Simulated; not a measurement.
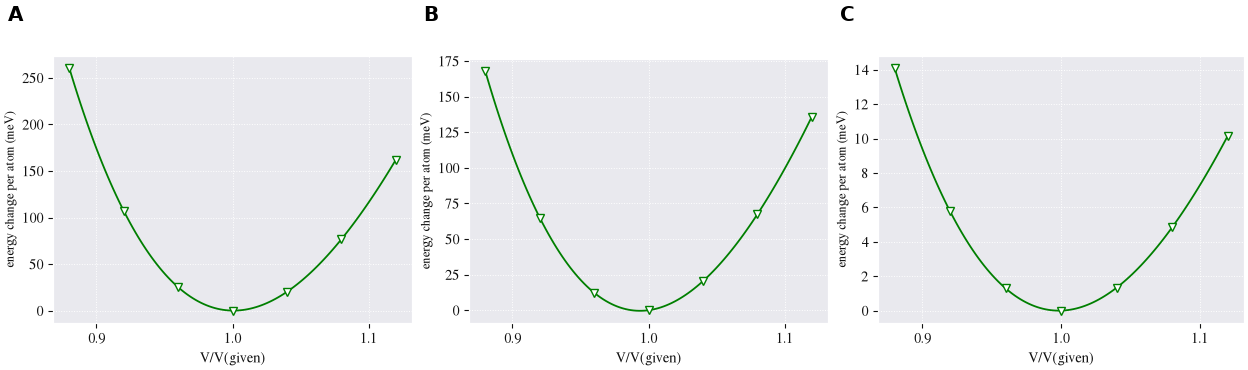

Each panel shows the energy change per atom against V/V(given) for one of these solids: K, P6_3/mmc (No. 194), 74.1 Å³/atom; Mo, Pm-3m (No. 221), 17.7 Å³/atom; Os, Pm-3m (No. 221), 16.7 Å³/atom.

How it was computed, with an electronic-structure code: plane-wave DFT, scalar-relativistic PAW made under PBE with cores redone for the functional, no dispersion; the given relaxed cell is scaled uniformly, energy at zero smearing counts from the unscaled cell, pressure at the given Fermi-Dirac smearing is positive in compression. Level: PBE, no spin polarisation.

Match the panels to the solids.

Answer. A is Os (energy change per atom from 0 meV to 261 meV, V0 16.74 Å³/atom, B0 270 GPa); B is Mo (energy change per atom from 0 meV to 168 meV, V0 17.54 Å³/atom, B0 190 GPa); C is K (energy change per atom from 0.00 meV to 14.10 meV, V0 73.95 Å³/atom, B0 3.56 GPa).

Time and hardware: 21 timed runs behind this (PBE equation of state) took 2 to 14 s of wall time each (median 3.1 s), on one thread of Intel Xeon Platinum 8259CL (Skylake/Cascade Lake). The hosts were shared, so the times are rough. The program was a development build.
